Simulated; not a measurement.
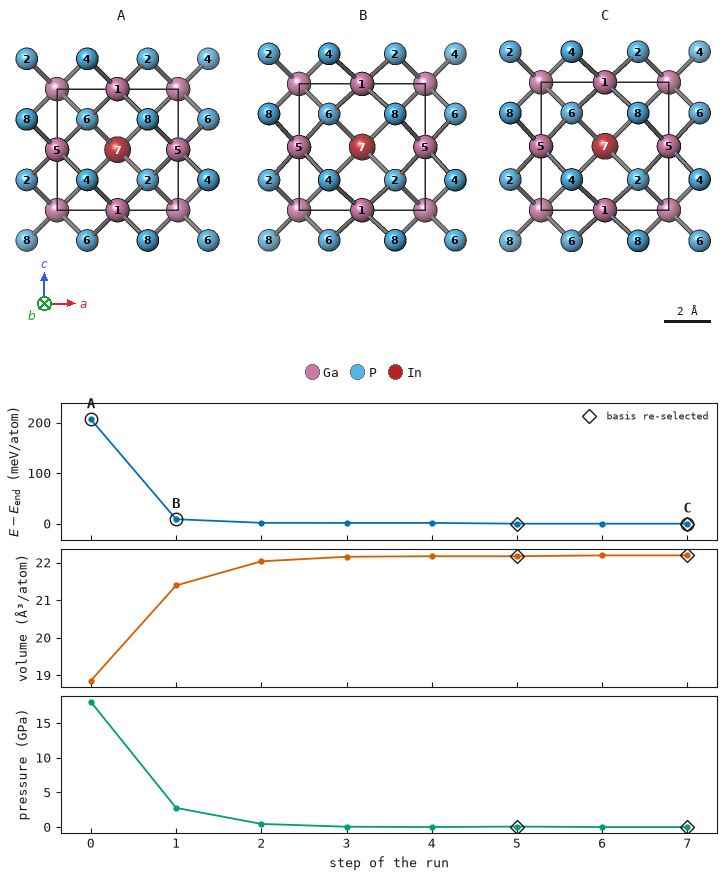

Frames of a relaxation of crystalline InGa$_{3}$P$_{4}$ (a generated structure, set up in P-43m), marked on the history of the run. The picture is a ball-and-stick view of the cell of the calculation, seen along the b axis.

Theory: DFT, PBE, plane waves, PAW. Settings: plane-wave cutoff 420 eV; k-point mesh 4 × 4 × 4; occupations fermi dirac; smearing width 0.02 eV; no spin polarisation; cell and atoms relaxed; force threshold 0.005 eV/Å.

What happens along the run?

Answer. The energy falls by 206 meV per atom in 5 accepted moves (7 points after the start). Largest force component: 1.3 eV/Å at the start, under 0.0001 eV/Å at the end. The pressure goes from 18.07 to 0.00 GPa. At 2 points the geometry stayed and the basis and grid were re-selected for the new cell (energy shift of 1.5 meV per atom at most each time). The largest moves relative to the cell, 0.097 Å, are those of P atoms. In and Ga stay in place. The drawn cell changes as follows: a = b = c 5.323 → 5.620 Å (+5.6 %); the volume changes by +17.7 %. Among the contacts that change: In–P 2.305 → 2.531 Å, Ga–P 2.305 → 2.403 Å. Among the angles between lasting bonds that change: P–Ga–P 109.5° → 105.1°, P–Ga–P 109.5° → 111.7°, Ga–P–In 109.5° → 107.3°. The space group stays P-43m (No. 215). Energy changes below include the shifts from bases selected anew. From step 0 to 1: P atoms move most (0.11 Å), volume +13.4 %, energy −198 meV per atom. From step 1 to 7: P atoms move most (0.02 Å), volume +3.7 %, energy −8.9 meV per atom.

```
step  E − E(0), meV/atom  largest force component, eV/Å  pressure, GPa  volume, Å³/atom                      note
   0                0.00                         1.3076          18.07           18.858                          
   1             -197.61                         0.1335           2.77           21.390                          
   2             -204.80                         0.0077           0.46           22.034                          
   3             -204.95                         0.0059           0.05           22.154                          
   4             -204.95                         0.0011           0.00           22.169                          
   5             -206.48                         0.0012           0.07           22.169  same geometry, new basis
   6             -206.48                         0.0001           0.00           22.191                          
   7             -206.48                         0.0001           0.00           22.191  same geometry, new basis
```

Cost: the PBE relaxation behind this (8 atoms in its input) took 15 s of wall time on 4 threads of Arm Neoverse V1, with a peak memory of 0.43 GiB. The command was `dft run input.yaml --threads 4 --pin off --max-ram 6451MiB --backend cpu --events-out ev --progress --plain --runs-dir out`. The host was shared, and the program was a development build.
